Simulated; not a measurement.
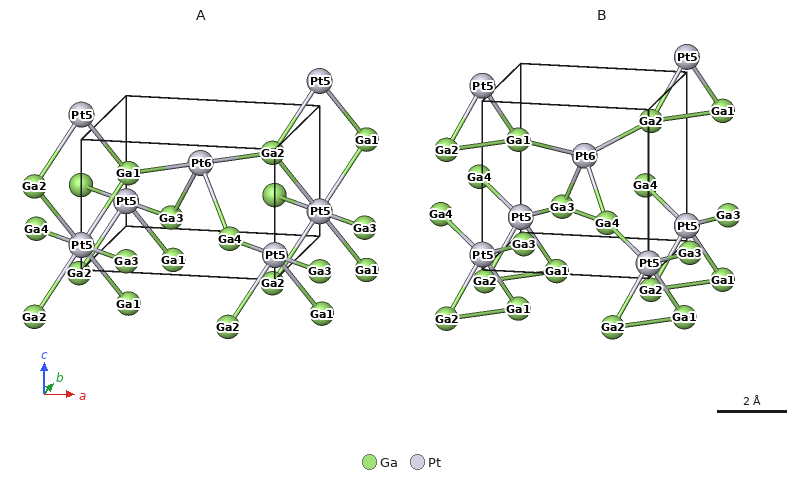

Two geometries of a crystal of Ga2Pt (a generated structure, set up in P4_2nm) (coarse preliminary run), drawn at one scale. One is the start of a relaxation, the other its converged end. The picture is a ball-and-stick view of the cell of the calculation, seen slightly off an axis.

Theory: DFT PBE, scalar-relativistic, plane waves, PAW. Settings: plane-wave cutoff 420 eV; k-point mesh 4 × 4 × 4; occupations gaussian; smearing width 0.1 eV; no spin polarisation; cell and atoms relaxed; force threshold 0.04 eV/Å; at most 70 steps.

**Which one is relaxed?**

Structure A is the relaxed one. Over 11 accepted moves (13 points after the start) the energy falls by 717 meV per atom. Largest force component: 7 eV/Å at the start, 0.0015 eV/Å at the end. The pressure goes from 20.44 to 0.00 GPa. At 2 points the geometry stayed and the basis and grid were re-selected for the new cell (energy shift of 9.6 meV per atom at most each time). The largest moves relative to the cell, 0.39 Å, are those of Pt5 and Pt6. Pt6 goes along +c. By element the largest moves are Pt 0.39 Å, Ga 0.27 Å. Cell: a = b 4.966 → 5.785 Å (+16.5 %), c 5.050 → 3.900 Å (−22.8 %). Volume +4.8 %. Among the contacts that change: Ga1–Pt5 3.508 → 2.532 Å, Ga1–Ga2 2.465 → 3.229 Å, Ga1–Pt5 (another image) 2.153 → 2.532 Å, Ga1–Pt6 2.402 → 2.476 Å. New near contacts form, among them: Ga1–Pt5 (3.51 → 2.53 Å), Ga2–Pt5 (3.51 → 2.53 Å), Ga3–Pt6 (3.51 → 2.53 Å), Ga4–Pt6 (3.51 → 2.53 Å). Near contacts open, among them: Ga1–Ga2 (2.46 → 3.23 Å), Ga3–Ga4 (2.46 → 3.23 Å). Among the angles between lasting bonds that change: Ga1–Pt6–Ga2 143.1° → 180.0°, Ga1–Pt6–Ga3 105.0° → 90.0°, Pt5–Ga2–Pt6 143.4° → 129.6°. The space group (tolerance 0.01 Å) goes from P4_2nm (No. 102) to P4_2/mnm (No. 136). Cost: 2.7 min on 1 thread of Arm Neoverse V2, on a shared host, peak memory 0.39 GiB.
